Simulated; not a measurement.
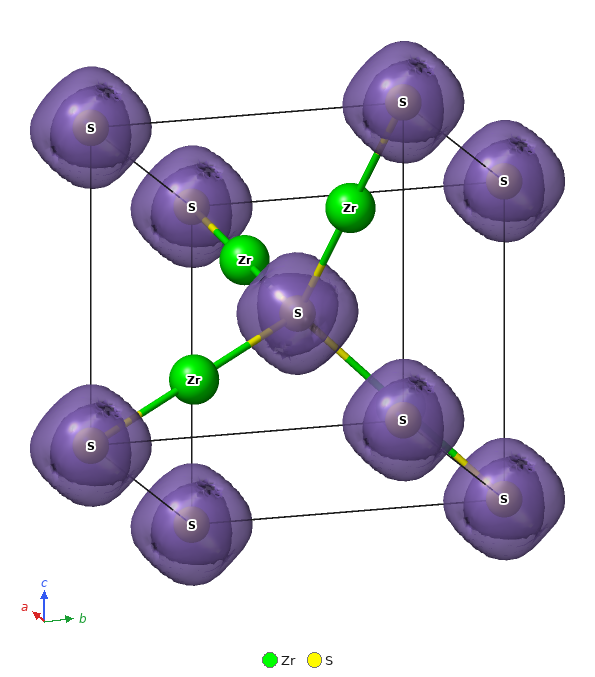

Figure 1: Zr$_{2}$S. Isosurface of the electron localisation function at 0.8 (purple), seen at an oblique angle. Only the valence region is drawn (cores and ρ < 0.01 e/Å³ removed). Sticks mark near contacts.

Space group Pn-3m; a structure generated by program, which may or may not match a known phase.

All numbers below come from DFT PBE, scalar-relativistic, plane waves, PAW.

> Describe the localisation domains.

At this value the surface marks out two regions wrapped around S (the valence shell of each), counted in one cell of 6 atoms. Regions shared between cells count once. Along the contacts the grid gives the following. Zr–S (2.37 Å): the ELF peaks at about 0.85 in the valence shell of S, 0.8 Å from its nucleus, and is about 0.35 at the midpoint.

Time and hardware: a run of the PBE cell relaxation behind this (6 atoms in its input) took 47 s on one thread of Arm Neoverse V2, with a peak memory of 0.49 GiB. The host was shared with other jobs. The program was a development build.
